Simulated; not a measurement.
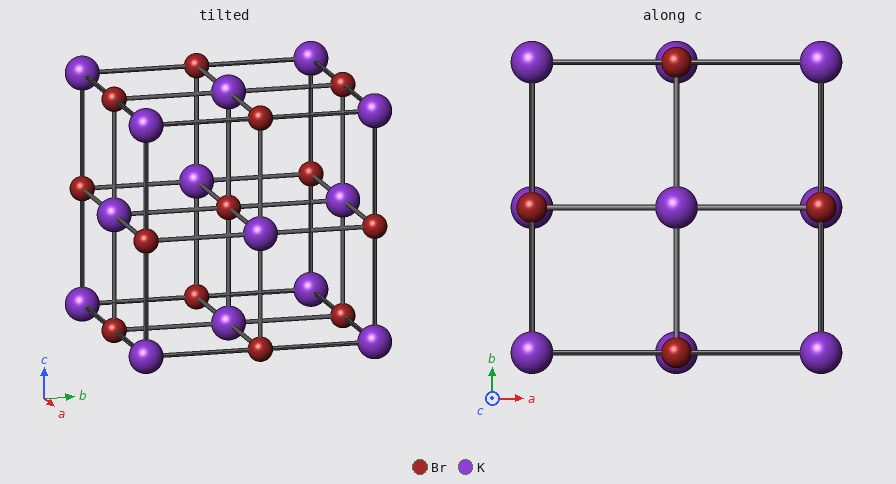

This ball-and-stick model is shown slightly off an axis and along the c axis. Atoms at the boundary of the drawn cell (a repeat of the simulation cell) (the box) are drawn once for each face, edge or corner they touch.

KBr, a = 6.571 Å, b = 6.604 Å, c = 6.604 Å, α = 90.00°, β = 90.00°, γ = 90.00°. Strictly the space group is I4/mmm (No. 139, within 0.01 Å). It is a distorted form of a face-centred cubic structure, space group Fm-3m (No. 225) within 0.25 Å: rock salt (NaCl type). The structure was taken from a structure type filled with these elements by a generator (whether the compound takes this form wasn't checked). The cell was then strained or its atoms displaced on purpose. A calculation with the program used it as input.

This one geometry was computed with an electronic-structure code (DFT, plane waves, PAW) at three levels of theory: HSE06, PBE and r2SCAN. It was relaxed with r2SCAN and then strained.

**How does the band gap change with the level of theory?**

PBE: a gap of 4.44 eV, direct; r2SCAN: a gap of 5.08 eV, direct; HSE06: a gap of 5.61 eV, direct.

**Collect the results in a table.**

| level | cutoff (eV) | k-mesh of the run's cell | gap (eV) | pressure (GPa) |
| --- | --- | --- | --- | --- |
| HSE06 | 420 | 4×4×4 | 5.61 | 0.5 |
| PBE | 420 | 6×6×6 | 4.44 | 0.8 |
| r2SCAN | 500 | 6×6×6 | 5.08 | 0.1 |

Gaps are taken on the k-mesh, the band path or extra points of each run.

Wall-clock times with 2 atoms in the input: PBE single point, 0.63 s; r2SCAN single point, 1.2 s; HSE06 single point, 7.5 s. They ran on 4 threads of Intel Xeon 6975P-C (Granite Rapids). Launch command: `dft run input.yaml --threads 4 --pin off --max-ram 4608MiB --backend cpu --events-out ev --progress --plain --runs-dir out`. This isn't a like-for-like benchmark. The hosts were shared with other jobs. The program was a development build.
